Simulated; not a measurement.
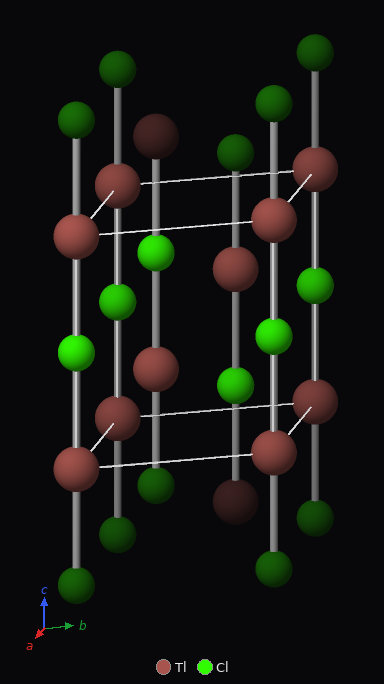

A ball-and-stick rendering, viewed slightly off an axis. The edges of the conventional unit cell are marked. The bonded neighbours beyond the faces are included, in fainter colours.

TlCl, space group R-3m (No. 166), a = 5.429 Å, b = 5.429 Å, c = 6.257 Å, α = 90.00°, β = 90.00°, γ = 120.00°. It derives from a structure type filled with these elements by a generator (whether the compound takes this form wasn't checked). The cell was then strained or its atoms displaced on purpose. It was run through an electronic-structure code as a DFT input.

This one geometry was computed with an electronic-structure code (DFT, plane waves, PAW) at three levels of theory: HSE06, r2SCAN and PBE. It was relaxed with r2SCAN and then strained.

How does the band gap change with the level of theory?

Answer. PBE: a gap of 1.88 eV, direct; r2SCAN: a gap of 2.31 eV, direct; HSE06: a gap of 2.61 eV, direct.

Collect the results in a table.

Answer.
| level | cutoff (eV) | k-mesh of the run's cell | gap (eV) | pressure (GPa) |
| --- | --- | --- | --- | --- |
| HSE06 | 420 | 4×4×4 | 2.61 | 3.1 |
| r2SCAN | 500 | 6×6×6 | 2.31 | 2.2 |
| PBE | 420 | 6×6×6 | 1.88 | 3.4 |

Gaps are taken on the k-mesh or band path of each run.

Wall-clock times with 2 atoms in the input: PBE single point, 0.66 s; r2SCAN single point, 1.5 s; HSE06 single point, 9.3 s. They ran on 4 threads (processor not recorded). This isn't a like-for-like benchmark. The program was a development build.
